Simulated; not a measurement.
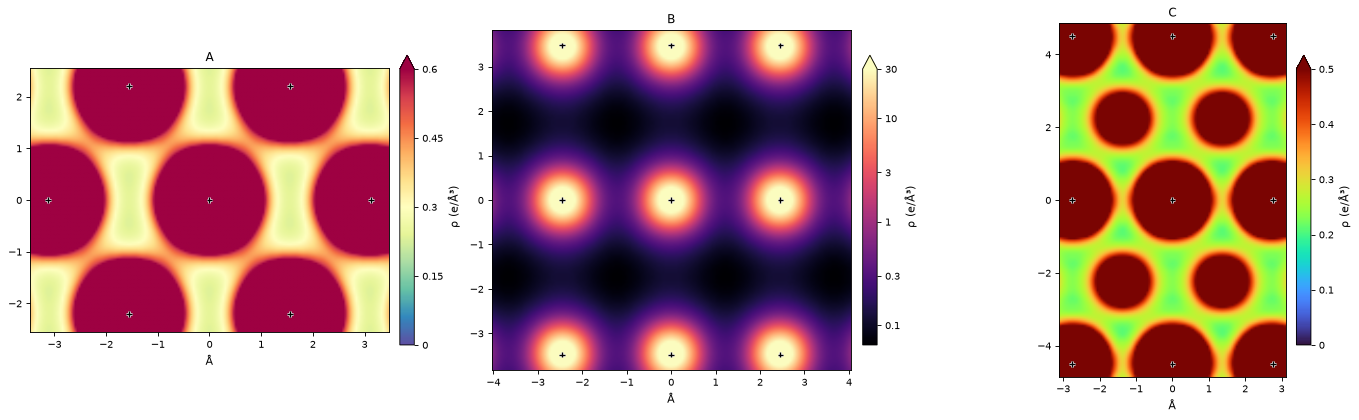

The valence pseudo-density of 3 systems, each on a plane through atoms (crosses mark nuclei in the plane).

Method: DFT, BLYP, plane waves (420 eV) with PAW, scalar-relativistic.

System 1: Rh, the (100) plane of the conventional cell. Space group P6₃/mmc; set up as Rh, dhcp; a generated structure, not necessarily the stable one; a base cell at its own volume; computed without spin polarisation.

```
Rh
1.0
     2.76200    0.00000    0.00000
    -1.38100    2.39196    0.00000
     0.00000    0.00000    9.00714
Rh
4
Direct
  0.00000 0.00000 0.00000
  0.00000 0.00000 0.50000
  0.33333 0.66667 0.25000
  0.66667 0.33333 0.75000
```

System 2: Ni, the (011) plane of the conventional cell. Space group Pm-3m; set up as Ni, simple cubic; a generated structure, not necessarily the stable one; changed on purpose from its base cell (volume × 1.12); computed pressure about −10 GPa in this cell; spin-polarised.

```
CELL_PARAMETERS angstrom
2.45923 0.00000 0.00000
0.00000 2.45923 0.00000
0.00000 0.00000 2.45923
ATOMIC_POSITIONS crystal
Ni 0.00000 0.00000 0.00000
```

System 3: Ir, the (101) plane of the conventional cell. Space group Im-3m; set up as Ir, bcc; a generated structure, not necessarily the stable one; changed on purpose from its base cell (volume × 0.96); computed pressure about 12 GPa in this cell; computed without spin polarisation.

Q: Match each panel to its system.

A: Panel A is system 3, Ir: the plane holds Ir. Ir–Ir (2.71 Å): ρ at the midpoint is about 0.43 e/Å³. Panel B is system 2, Ni: the plane holds Ni. Ni–Ni (2.46 Å): the density is about 0.31 e/Å³ at the midpoint. Panel C is system 1, Rh: the plane holds Rh. Rh–Rh (2.76 Å): ρ at the midpoint is about 0.31 e/Å³.

Run times: 3 timed runs behind this (BLYP equation of state) took 1.4 to 5.7 s of wall time each, on 2 threads of Arm Neoverse V1. The hosts were shared with other jobs. The program was a development build.
